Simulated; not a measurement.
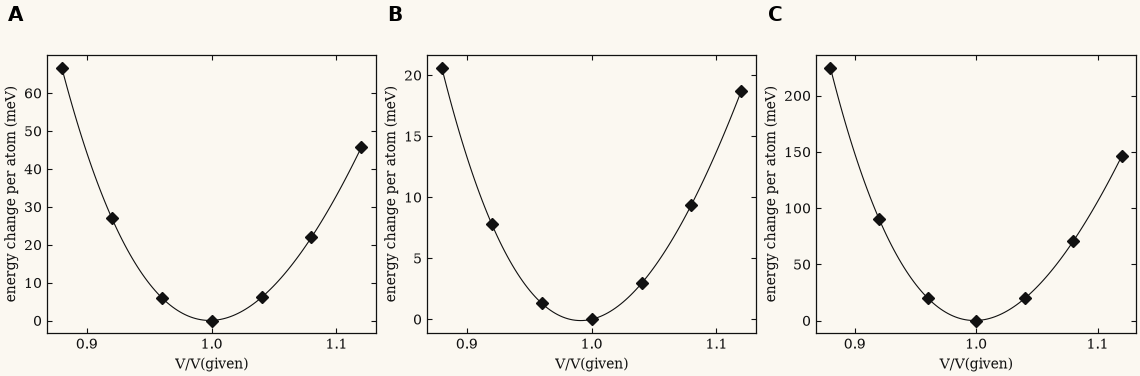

Each panel shows the energy change per atom against V/V(given) for one of these solids: Ba, Pm-3m (No. 221), 67.5 Å³/atom; Ru, P6/mmm (No. 191), 14.3 Å³/atom; Si, P6_3/mmc (No. 194), 14.6 Å³/atom.

Calculation: plane-wave DFT, scalar-relativistic PAW made under PBE with cores redone for the functional, no dispersion; the given relaxed cell is scaled uniformly, energy at zero smearing counts from the unscaled cell, pressure at the given Fermi-Dirac smearing is positive in compression. Level: RPBE, no spin polarisation.

**Which panel belongs to which solid?**

A is Si (energy change per atom from 0.00 meV to 66.59 meV, V0 14.6 Å³/atom, B0 83 GPa); B is Ba (energy change per atom from 0.00 meV to 20.58 meV, V0 66.9 Å³/atom, B0 6.51 GPa); C is Ru (energy change per atom from 0 meV to 224 meV, V0 14.31 Å³/atom, B0 278 GPa).

Cost: 21 timed runs behind this (RPBE equation of state) needed 0.69 to 6.3 s of wall time each (median 2.4 s), on 2 threads of Arm Neoverse V2 or Intel Xeon Platinum 8488C (Sapphire Rapids), where recorded. Some hosts were shared, and the program was a development build.
